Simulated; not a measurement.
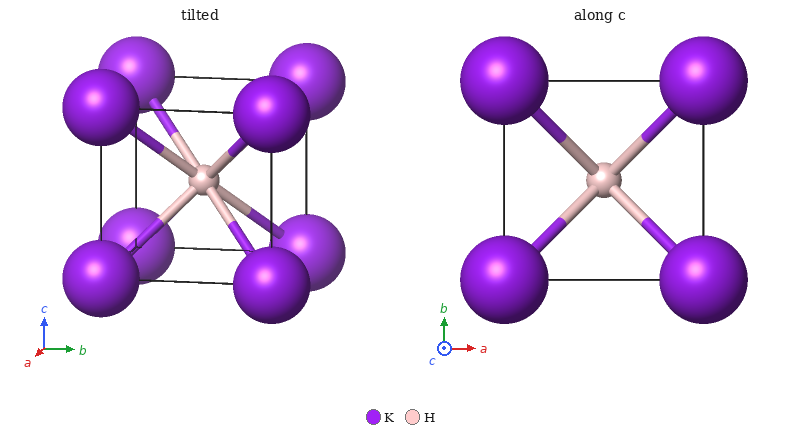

A ball-and-stick picture of a crystal structure, seen slightly off an axis and along the c axis. One conventional unit cell is outlined, and atoms on its boundary appear in each equivalent place.

KH, caesium chloride (CsCl, B2) type, space group Pm-3m (No. 221), a = 3.364 Å, b = 3.364 Å, c = 3.364 Å, α = 90.00°, β = 90.00°, γ = 90.00°. Its origin is a structure type filled with these elements by a generator (whether the compound takes this form wasn't checked). Earlier steps of the study may have refined or changed the cell and positions. It went into a calculation with the program.

This one geometry was computed with an electronic-structure code (DFT, plane waves, PAW) at six levels of theory: dielectric-dependent PBE0 (fraction 1/eps_inf of PBE), LDA, PBE, r2SCAN0, r2SCAN and PBE0. It was relaxed beforehand with r2SCAN.

### Which level gives the highest pressure at this volume, and what does that say about its equilibrium volume?

Highest: dielectric-dependent PBE0 (fraction 1/eps_inf of PBE) (0.3 GPa), PBE (0.7 GPa) and PBE0 (0.4 GPa), which points to the largest equilibrium volume. Lowest, with the smallest volume: LDA (-1.9 GPa). Levels within 0.5 GPa of each other can't be told apart.

### How does the band gap change with the level of theory?

LDA: a gap of 1.80 eV, indirect; PBE: a gap of 2.25 eV, indirect; r2SCAN: a gap of 2.81 eV, indirect; PBE0: a gap of 3.89 eV, indirect; r2SCAN0: a gap of 4.24 eV, indirect; dielectric-dependent PBE0 (fraction 1/eps_inf of PBE): a gap of 4.38 eV, indirect.

### Collect the results in a table.

| level | cutoff (eV) | k-mesh of the run's cell | gap (eV) | pressure (GPa) |
| --- | --- | --- | --- | --- |
| dielectric-dependent PBE0 (fraction 1/eps_inf of PBE) | 420 | 6×6×6 | 4.38 | 0.3 |
| LDA | 420 | 8×8×8 | 1.80 | -1.9 |
| PBE | 420 | 8×8×8 | 2.25 | 0.7 |
| r2SCAN0 | 500 | 6×6×6 | 4.24 | -0.1 |
| r2SCAN | 500 | 8×8×8 | 2.81 | 0.0 |
| PBE0 | 420 | 6×6×6 | 3.89 | 0.4 |

Gaps are taken on the k-mesh, the band path or extra points of each run.

Timing: 6 timed runs behind this (inputs of 2 atoms) took 1.4 to 59 s of wall time each (median 27 s), on 2 threads of Intel Xeon at 2.5 GHz (Skylake/Cascade Lake). For example: LDA single point, 1.4 s; PBE band structure, 1.6 s; r2SCAN single point, 3.4 s; PBE0 single point, 51 s; r2SCAN0 single point, 59 s. Launch command: `dft run input.yaml --threads 2 --pin off --max-ram 2211MiB --backend cpu --events-out ev --progress --plain --runs-dir out`. This isn't a like-for-like benchmark. The hosts were shared, so the times are rough. The program was a development build.
